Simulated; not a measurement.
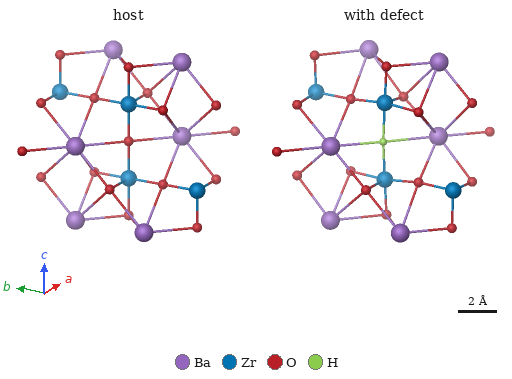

Left: perfect BaZrO₃. Right: the same region with one point defect, after relaxing the atoms in a supercell of 40 sites. The picture is a ball-and-stick view of the atoms within 6.0 Å of one point, in a slice 3.4 Å thick across the line of sight, seen from a free direction.

The calculation used DFT, PBEsol, PAW, plane waves. Set-up: plane-wave cutoff 420 eV; k-point mesh 1 × 1 × 1; mesh shifted by (0.25, 0.25, 0.25); no spin polarisation. Fermi-Dirac smearing of 0.01 eV. A uniform background neutralises the charged cell. The axes drawn are those of the host's conventional cell.

**What kind of defect was made?**

An oxygen atom is replaced by hydrogen.

The charge state of the cell is +1.

**How does the lattice respond?**

In the host the O atom has 2 Zr at 2.09 Å; the H atom ends with 2 Zr at 2.17 Å. Of the host's atoms, an oxygen atom moves furthest from its site, by 0.20 Å. The H atom itself moves about 0.12 Å from where it was put, the exact value depending on how a shift of the host is counted.

Limits of the set-up: the periodic images lie only 8.4 Å apart, so the values are limited by the cell's size; the cell is charged, on a uniform background, and energies carry no finite-size correction.

Timing: a run of the PBEsol relaxation behind this (40 atoms in its input) took 4.9 s of wall time on one NVIDIA GB200 GPU, with 8 threads of Arm Neoverse V2. Launch command: `dft run in.yaml --threads 8 --pin off --max-ram 118750MiB --runs-dir r --events-out ev --progress --plain --backend cuda --devices 0, --max-vram 170GiB`. The machine was shared, so the time is rough. The program was a development build.
